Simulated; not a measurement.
# Geometry relaxation of CdSeO4 (part 1 of 3)

System: CdSeO4 (Pmn2₁, 12 atoms in the cell).
Method: DFT with PBE, PAW plane waves, no spin polarisation.

The structure is a generated one, with these elements put on the sites of a known structure type; it need not be a known phase. Figures and captions count atoms from 1; the log counts them from 0 in places.

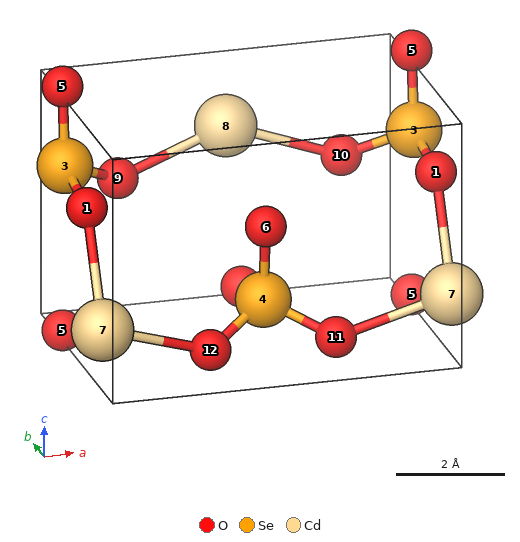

Figure 1. The starting structure (ball-and-stick view of the cell of the calculation, set on other vectors, seen at an oblique angle; atoms are numbered from 1 in the order of the input).

### Results in brief

```csv
quantity,value
outcome,converged
space group (tolerance 0.01 Å),Pmn2₁ (31)
electrons treated,120
free energy,−31976.8333 eV
Fermi energy,6.619 eV
pressure,0.01 GPa
final volume,172.89 Å³
electronic character,gap of 2.09 eV
largest force (length of the vector) at the end,0.003 eV/Å
final cell,"a = 5.102 Å, b = 5.107 Å, c = 6.635 Å, α = 90.00°, β = 90.00°, γ = 90.00°"
hardware,"2 threads of an x86-64 CPU, shared host"
wall time,2 min (CPU time 3.8 min)
peak memory,0.59 GiB
```

### Input
```yaml
crystal:
  lattice:
    - [4.844274, 0.0, 0.0]
    - [0.0, 4.865823, 0.0]
    - [0.0, 0.0, 6.761691]
  atoms:
    - { symbol: O, position: [0.36, 0.6703, 0.0] }
    - { symbol: O, position: [0.64, 0.1703, 0.5] }
    - { symbol: Se, position: [0.6657, 0.7306, 0.0] }
    - { symbol: Se, position: [0.3343, 0.2306, 0.5] }
    - { symbol: O, position: [0.7009, 0.0421, 0.0] }
    - { symbol: O, position: [0.2991, 0.5421, 0.5] }
    - { symbol: Cd, position: [0.14161, 0.25, 0.0] }
    - { symbol: Cd, position: [0.85839, 0.75, 0.5] }
    - { symbol: O, position: [0.8052, 0.6013, 0.1798] }
    - { symbol: O, position: [0.8052, 0.6013, 0.8202] }
    - { symbol: O, position: [0.1948, 0.1013, 0.6798] }
    - { symbol: O, position: [0.1948, 0.1013, 0.3202] }
  symmetry: { tolerance: 0.0003 }
kpoints:
  mp_grid: { grid: [5, 5, 3], shift: [0, 0, 0] }
magnetization:
  spin_polarized: false
scf:
  occupations: { method: fermi_dirac }
  lower_state_search: "off"
hamiltonian:
  pseudopotentials: { kind: paw }
  xc: pbe
basis:
  ecutwfc: 420
  fft_grid_basis: typed
relax:
  max_steps: 80
  cell: { p_target: 0.0 }
  f_tol: 0.03
output:
  forces: true
  stress: true
  eigenvalues: true
  bader: false
  populations: true
  elf: true
  write_potential: true
  volumetric_format: npy
  dos:
    e_range: [-12, 8]
    de: 0.05
    projected: { site_lists: { Cd: [Cd], O: [O], Se: [Se] } }
  write_density: true
checkpoint:
  read: saved_state
```

Command:
```bash
dft run input.yaml --threads 2 --pin off --max-ram 3584MiB --backend cpu --events-out ev --progress --plain --runs-dir out
```

### Output
```
Warning: checkpoint.read: basis.xc_grid differs: saved 1, current 2 (points along each axis for each point of the dense box; where the key is left out runs that use forces, runs that use the stress, dielectric runs by a finite field, finite-displacement phonons, runs of phonons.displacement_patterns under a GGA or a meta-GGA, phonons by method: dfpt, dielectric runs by the response, runs on support functions, runs on PAW files under a meta-GGA or a hybrid on one, runs at kind: all_electron or under a hybrid on a GGA, runs under a text's formulas of a gradient, and runs on PAW files that evaluate rPW86 or Becke's exchange or LYP's correlation can take a finer level, which can go by the root key accuracy; a number is taken as typed: the saved number, typed, holds this deck to the state's level, where the deck is accepted there); the SCF iterates at this deck's level from the saved density; a trajectory continued from that state goes on on another energy surface; basis.xc_grid: 1, typed and accepted, keeps it on the saved one
Engine: dft, x86_64-unknown-linux-gnu
Pseudopotentials: kind: paw
Pseudopotential: O, paw, valence charge 6, recommended cutoff 420 eV (normal), O.paw
Pseudopotential: Se, paw, valence charge 16, recommended cutoff 420 eV (normal), Se.paw
Pseudopotential: Cd, paw, valence charge 20, recommended cutoff 420 eV (normal), Cd.paw
Functional definition: PBE
  parameter kappa = 0.804
  parameter beta = 0.06672455060314922
  exchange = pbe_x(kappa = kappa, mu = beta*pi^2/3)
  correlation = pbe_c(beta = beta)
Crystal: 12 atoms, lattice volume = 159.382 Å³
Basis set: ecut = 420 eV, 3111 PW (Γ), exchange–correlation on 72×72×96 points (8 copies of the dense FFT grid, shifted against one another)
Bands: 72, of which v1, the nominal top of the filled ones, is band 60 counted from 1 (59 counted from 0)
Symmetry: 4 space group operations
Space group: Pmn21 (ITA 31), of the structure as read, at distance tolerance 1.6e-3 Å
k-points: 18 of 75 (time reversal used)
Non-local potential: O, projectors of the file, l = 0: 2, l = 1: 2, l = 2: 1
Non-local potential: Se, projectors of the file, l = 0: 2, l = 1: 2, l = 2: 3, l = 3: 1
Non-local potential: Cd, projectors of the file, l = 0: 3, l = 1: 2, l = 2: 2, l = 3: 1
PAW form: soft (Blöchl's): semilocal exchange-correlation on the pseudo side does not see the compensation charge
PAW one-centre angular grid: O, 110 points (default); XC on 64 Gauss nodes
PAW one-centre angular grid: Se, 590 points (default); XC on 64 Gauss nodes
PAW one-centre angular grid: Cd, 590 points (default); XC on 64 Gauss nodes
Initial density: read from a saved state, or passed on in memory by an earlier SCF of this step, an earlier step, the calling program or the single point that the run made first
Initial wavefunctions: pseudopotential atomic-orbital guess
Functional: x = pbe(κ = 0.804, μ = 0.2195149727645171), c = pbe(β = 0.06672455060314922)
iter 1 solved again at ethr=6.87e-7 eV; its pass at ethr=3.10e-3 eV (dr2=8.24e-4 eV) is discarded
SCF iter   1: F=—  HF=-31972.442587 eV  |F-HF|=—  |Δ(HF+E_count)|=         —  Δρ=9.29e-4  dr2=6.99e-4  ethr=6.87e-7  ⟨swp⟩=3.0  Hψ=8162  notcnv=0
preconditioner: auto → Resta (q_TF=auto, 2.602 Å⁻¹)  ε∞=4.0  [insulator: Δε(μ)=2.890 eV  Ē_g=15.578 eV  σ=0.100 eV  W_gap=1.00  n_scr=40 (ndim 8)  ℏωp=27.0 eV  f_vac=0.132  D(μ)=0.00/eV (n_scr^D=0)  ε∞_Penn≈4.0]
SCF iter   2: F=—  HF=-31972.444375 eV  |F-HF|=—  |Δ(HF+E_count)|=   1.79e-3  Δρ=4.62e-4  dr2=1.50e-4  ethr=5.82e-7  ⟨swp⟩=2.0  Hψ=1720  notcnv=0
SCF iter   3: F=—  HF=-31972.445035 eV  |F-HF|=—  |Δ(HF+E_count)|=   6.60e-4  Δρ=1.73e-4  dr2=3.60e-5  ethr=1.25e-7  ⟨swp⟩=2.1  Hψ=1906  notcnv=0
SCF iter   4: F=—  HF=-31972.445046 eV  |F-HF|=—  |Δ(HF+E_count)|=   1.11e-5  Δρ=4.75e-5  dr2=2.99e-6  ethr=3.00e-8  ⟨swp⟩=2.0  Hψ=1935  notcnv=0
SCF iter   5: F=—  HF=-31972.445049 eV  |F-HF|=—  |Δ(HF+E_count)|=   3.06e-6  Δρ=2.13e-5  dr2=4.85e-7  ethr=2.50e-9  ⟨swp⟩=2.0  Hψ=1967  notcnv=0
SCF iter   6: F=-31972.445050 eV  HF=-31972.445050 eV  |F-HF|=6.60e-8  |Δ(HF+E_count)|=   7.07e-7  Δρ=5.48e-6  dr2=4.23e-8  ethr=8.33e-11  ⟨swp⟩=10.0  Hψ=8603  notcnv=0
SCF 1 converged in 6 iterations: F = -31972.445050 eV  dr2 = 4.23e-8
  greatest PAW one-centre occupation: 1.000 electrons in one spin orbital (limit 2), on the Cd atom at site 7 (counted from 0), in its partial waves of l = 1
relax step   1: F+E_penalty+E_count = -31972.44505008 eV  Δ(F+E_penalty+E_count) = +0.000e0 eV  max|allowed force component| = 8.967e0 eV/Å  Δτ_max = 0.0000 Å  P = +33.609 GPa  Ω = 159.382 Å³  (6 SCF iters, dr2 threshold 1.00e-7 eV, accepted)
Crystal: 12 atoms, lattice volume = 163.400 Å³
Basis set: ecut = 420 eV, 3179 PW (Γ), exchange–correlation on 72×72×96 points (8 copies of the dense FFT grid, shifted against one another)
Initial density: handed on by an earlier stage of this run
Initial wavefunctions: those handed on with the density
iter 1 solved again at ethr=5.96e-4 eV; its pass at ethr=3.10e-3 eV (dr2=7.15e-1 eV) is discarded
SCF iter   1: F=—  HF=-31976.068245 eV  |F-HF|=—  |Δ(HF+E_count)|=         —  Δρ=2.75e-2  dr2=7.19e-1  ethr=5.96e-4  ⟨swp⟩=1.9  Hψ=5712  notcnv=0
preconditioner: auto → Resta (q_TF=auto, 2.591 Å⁻¹)  ε∞=4.3  [insulator: Δε(μ)=2.361 eV  Ē_g=14.640 eV  σ=0.100 eV  W_gap=1.00  n_scr=48 (ndim 8)  ℏωp=26.6 eV  f_vac=0.138  D(μ)=0.00/eV (n_scr^D=0)  ε∞_Penn≈4.3]
SCF iter   2: F=—  HF=-31975.859965 eV  |F-HF|=—  |Δ(HF+E_count)|=   2.08e-1  Δρ=1.02e-2  dr2=7.49e-2  ethr=5.96e-4  ⟨swp⟩=3.1  Hψ=2407  notcnv=0
SCF iter   3: F=—  HF=-31975.847168 eV  |F-HF|=—  |Δ(HF+E_count)|=   1.28e-2  Δρ=3.58e-3  dr2=8.32e-3  ethr=6.24e-5  ⟨swp⟩=2.5  Hψ=2356  notcnv=0  defer=85
SCF iter   4: F=—  HF=-31975.847662 eV  |F-HF|=—  |Δ(HF+E_count)|=   4.94e-4  Δρ=8.79e-4  dr2=8.67e-4  ethr=6.94e-6  ⟨swp⟩=2.0  Hψ=1945  notcnv=0  defer=85
SCF iter   5: F=—  HF=-31975.847580 eV  |F-HF|=—  |Δ(HF+E_count)|=   8.24e-5  Δρ=4.41e-4  dr2=2.82e-4  ethr=7.22e-7  ⟨swp⟩=2.0  Hψ=2135  notcnv=0  defer=85
SCF iter   6: F=—  HF=-31975.847567 eV  |F-HF|=—  |Δ(HF+E_count)|=   1.26e-5  Δρ=1.37e-4  dr2=3.52e-5  ethr=2.35e-7  ⟨swp⟩=2.1  Hψ=1855  notcnv=0  defer=85
SCF iter   7: F=—  HF=-31975.847582 eV  |F-HF|=—  |Δ(HF+E_count)|=   1.46e-5  Δρ=5.60e-5  dr2=5.50e-6  ethr=2.94e-8  ⟨swp⟩=2.0  Hψ=2099  notcnv=0  defer=85
SCF iter   8: F=-31975.847587 eV  HF=-31975.847586 eV  |F-HF|=3.06e-7  |Δ(HF+E_count)|=   4.33e-6  Δρ=1.15e-5  dr2=2.21e-7  ethr=1.00e-9  ⟨swp⟩=14.1  Hψ=11934  notcnv=0
SCF 2 converged in 8 iterations: F = -31975.847587 eV  dr2 = 2.21e-7
[... from here on the iterations of each SCF are left out, up to the last one ...]
relax step   2: F+E_penalty+E_count = -31975.84758669 eV  Δ(F+E_penalty+E_count) = -3.403e0 eV  max|allowed force component| = 3.158e0 eV/Å  Δτ_max = 0.0817 Å  P = +13.606 GPa  Ω = 163.400 Å³  energy of the carried Pulay correction = -1.728e-2 eV  (8 SCF iters, dr2 threshold 1.20e-6 eV, accepted)
Crystal: 12 atoms, lattice volume = 170.572 Å³
Basis set: ecut = 420 eV, 3359 PW (Γ), exchange–correlation on 72×72×96 points (8 copies of the dense FFT grid, shifted against one another)
preconditioner: auto → Resta (q_TF=auto, 2.573 Å⁻¹)  ε∞=4.5  [insulator: Δε(μ)=2.123 eV  Ē_g=13.922 eV  σ=0.100 eV  W_gap=1.00  n_scr=48 (ndim 8)  ℏωp=26.1 eV  f_vac=0.150  D(μ)=0.00/eV (n_scr^D=0)  ε∞_Penn≈4.5]
SCF 3 converged in 8 iterations: F = -31976.618576 eV  dr2 = 6.56e-7
relax step   3: F+E_penalty+E_count = -31976.61857647 eV  Δ(F+E_penalty+E_count) = -7.710e-1 eV  max|allowed force component| = 8.286e-1 eV/Å  Δτ_max = 0.0571 Å  P = +2.676 GPa  Ω = 170.572 Å³  energy of the carried Pulay correction = -4.710e-2 eV  (8 SCF iters, dr2 threshold 1.20e-6 eV, accepted)
Crystal: 12 atoms, lattice volume = 169.980 Å³
Basis set: ecut = 420 eV, 3339 PW (Γ), exchange–correlation on 72×72×96 points (8 copies of the dense FFT grid, shifted against one another)
preconditioner: auto → Resta (q_TF=auto, 2.574 Å⁻¹)  ε∞=4.6  [insulator: Δε(μ)=2.011 eV  Ē_g=13.681 eV  σ=0.100 eV  W_gap=1.00  n_scr=48 (ndim 8)  ℏωp=26.1 eV  f_vac=0.132  D(μ)=0.00/eV (n_scr^D=0)  ε∞_Penn≈4.6]
SCF 4 converged in 8 iterations: F = -31976.699499 eV  dr2 = 3.05e-7
relax step   4: F+E_penalty+E_count = -31976.69949932 eV  Δ(F+E_penalty+E_count) = -8.092e-2 eV  max|allowed force component| = 9.480e-1 eV/Å  Δτ_max = 0.0774 Å  P = -0.032 GPa  Ω = 169.980 Å³  energy of the carried Pulay correction = -4.469e-2 eV  (8 SCF iters, dr2 threshold 1.20e-6 eV, accepted)
Crystal: 12 atoms, lattice volume = 170.000 Å³
Basis set: ecut = 420 eV, 3355 PW (Γ), exchange–correlation on 72×72×96 points (8 copies of the dense FFT grid, shifted against one another)
preconditioner: auto → Resta (q_TF=auto, 2.574 Å⁻¹)  ε∞=4.6  [insulator: Δε(μ)=2.136 eV  Ē_g=13.712 eV  σ=0.100 eV  W_gap=1.00  n_scr=40 (ndim 8)  ℏωp=26.1 eV  f_vac=0.138  D(μ)=0.00/eV (n_scr^D=0)  ε∞_Penn≈4.6]
SCF 5 converged in 7 iterations: F = -31976.739075 eV  dr2 = 1.12e-6
relax step   5: F+E_penalty+E_count = -31976.73907480 eV  Δ(F+E_penalty+E_count) = -3.958e-2 eV  max|allowed force component| = 1.724e-1 eV/Å  Δτ_max = 0.0660 Å  P = +0.249 GPa  Ω = 170.000 Å³  energy of the carried Pulay correction = -4.477e-2 eV  (7 SCF iters, dr2 threshold 1.20e-6 eV, accepted)
Crystal: 12 atoms, lattice volume = 170.645 Å³
Basis set: ecut = 420 eV, 3351 PW (Γ), exchange–correlation on 72×72×96 points (8 copies of the dense FFT grid, shifted against one another)
preconditioner: auto → Resta (q_TF=auto, 2.573 Å⁻¹)  ε∞=4.6  [insulator: Δε(μ)=2.060 eV  Ē_g=13.692 eV  σ=0.100 eV  W_gap=1.00  n_scr=40 (ndim 8)  ℏωp=26.1 eV  f_vac=0.134  D(μ)=0.00/eV (n_scr^D=0)  ε∞_Penn≈4.6]
SCF 6 converged in 8 iterations: F = -31976.749048 eV  dr2 = 2.20e-7
  Residual-converged pass: ⟨swp⟩=1.0  Hψ=1368  notcnv=0  max |occ|·‖R‖ = 7.1e-9 eV (tolerance 1.0e-8 eV)  dr2=2.20e-7  dr2_onsite=3.38e-8  max |Δocc| = 4.4e-16
relax step   6: F+E_penalty+E_count = -31976.74904794 eV  Δ(F+E_penalty+E_count) = -9.973e-3 eV  max|allowed force component| = 8.446e-2 eV/Å  Δτ_max = 0.0518 Å  P = -0.321 GPa  Ω = 170.645 Å³  energy of the carried Pulay correction = -4.740e-2 eV  (8 SCF iters, dr2 threshold 1.20e-6 eV, accepted)
Crystal: 12 atoms, lattice volume = 170.107 Å³
Basis set: ecut = 420 eV, 3335 PW (Γ), exchange–correlation on 72×72×96 points (8 copies of the dense FFT grid, shifted against one another)
preconditioner: auto → Resta (q_TF=auto, 2.574 Å⁻¹)  ε∞=4.6  [insulator: Δε(μ)=2.091 eV  Ē_g=13.710 eV  σ=0.100 eV  W_gap=1.00  n_scr=40 (ndim 8)  ℏωp=26.1 eV  f_vac=0.131  D(μ)=0.00/eV (n_scr^D=0)  ε∞_Penn≈4.6]
SCF 7 converged in 7 iterations: F = -31976.754019 eV  dr2 = 1.98e-7
  Residual-converged pass: ⟨swp⟩=1.0  Hψ=1368  notcnv=0  max |occ|·‖R‖ = 7.0e-9 eV (tolerance 1.0e-8 eV)  dr2=1.98e-7  dr2_onsite=2.73e-8  max |Δocc| = 2.0e-15
relax step   7: F+E_penalty+E_count = -31976.75401883 eV  Δ(F+E_penalty+E_count) = -4.971e-3 eV  max|allowed force component| = 1.767e-2 eV/Å  Δτ_max = 0.0187 Å  P = +0.001 GPa  Ω = 170.107 Å³  energy of the carried Pulay correction = -4.520e-2 eV  (7 SCF iters, dr2 threshold 4.46e-7 eV, accepted)
Basis set: ecut = 420 eV, 3335 PW (Γ), exchange–correlation on 72×72×90 points (8 copies of the dense FFT grid, shifted against one another)
Initial wavefunctions: pseudopotential atomic-orbital guess (no wavefunctions were taken with the density)
preconditioner: auto → Resta (q_TF=auto, 2.574 Å⁻¹)  ε∞=4.6  [insulator: Δε(μ)=2.091 eV  Ē_g=13.706 eV  σ=0.100 eV  W_gap=1.00  n_scr=40 (ndim 8)  ℏωp=26.1 eV  f_vac=0.132  D(μ)=0.00/eV (n_scr^D=0)  ε∞_Penn≈4.6]
SCF 8 converged in 8 iterations: F = -31976.823213 eV  dr2 = 8.53e-11
relax step   8: F+E_penalty+E_count = -31976.82321325 eV  Δ(F+E_penalty+E_count) = -6.919e-2 eV  max|allowed force component| = 2.201e-2 eV/Å  Δτ_max = 0.0000 Å  P = +0.548 GPa  Ω = 170.107 Å³  stress off target by 7.63e-1 GPa  SCF on the basis re-selected at this cell (its energy is not comparable with the rows above)  (8 SCF iters)
basis re-selected at this cell: Δ(F+E_penalty+E_count) = -6.919e-2 eV, ΔP = +0.547 GPa vs the last step (what re-selecting the basis moved, of the pressure what is left beyond the Pulay correction that the steps carried, after the strain that the cell walked since its last selection, with what the two solves' SCF thresholds leave and, on support functions, any second-order correction that the steps lacked; it is no measure of the basis error at this ecutwfc). The dense FFT grid was sized anew with the basis: this SCF ran on 36×36×45 points, the steps before it on 36×36×48, so part of this shift can come from that change (see relax.cell in the input reference). This SCF's stress stands 7.63e-1 GPa from its target on what of the cell is left free (relax.cell.stress_tol is 5.00e-2 GPa) and its largest allowed force component is 2.20e-2 eV/Å (relax.f_tol is 3.00e-2 eV/Å): not within both, so this SCF does not close the relaxation
Crystal: 12 atoms, lattice volume = 171.961 Å³
Basis set: ecut = 420 eV, 3331 PW (Γ), exchange–correlation on 72×72×90 points (8 copies of the dense FFT grid, shifted against one another)
preconditioner: auto → Resta (q_TF=auto, 2.570 Å⁻¹)  ε∞=4.6  [insulator: Δε(μ)=2.097 eV  Ē_g=13.674 eV  σ=0.100 eV  W_gap=1.00  n_scr=40 (ndim 8)  ℏωp=26.0 eV  f_vac=0.143  D(μ)=0.00/eV (n_scr^D=0)  ε∞_Penn≈4.6]
SCF 9 converged in 7 iterations: F = -31976.823729 eV  dr2 = 3.09e-7
relax step   9: F+E_penalty+E_count = -31976.82372881 eV  Δ(F+E_penalty+E_count) = -5.156e-4 eV  max|allowed force component| = 3.943e-2 eV/Å  Δτ_max = 0.0275 Å  P = +0.116 GPa  Ω = 171.961 Å³  energy of the carried Pulay correction = -7.021e-3 eV  (7 SCF iters, dr2 threshold 1.20e-6 eV, accepted)
Crystal: 12 atoms, lattice volume = 172.545 Å³
Basis set: ecut = 420 eV, 3327 PW (Γ), exchange–correlation on 72×72×90 points (8 copies of the dense FFT grid, shifted against one another)
preconditioner: auto → Resta (q_TF=auto, 2.568 Å⁻¹)  ε∞=4.6  [insulator: Δε(μ)=2.090 eV  Ē_g=13.674 eV  σ=0.100 eV  W_gap=1.00  n_scr=40 (ndim 8)  ℏωp=25.9 eV  f_vac=0.145  D(μ)=0.00/eV (n_scr^D=0)  ε∞_Penn≈4.6]
SCF 10 converged in 7 iterations: F = -31976.822477 eV  dr2 = 4.20e-8
```
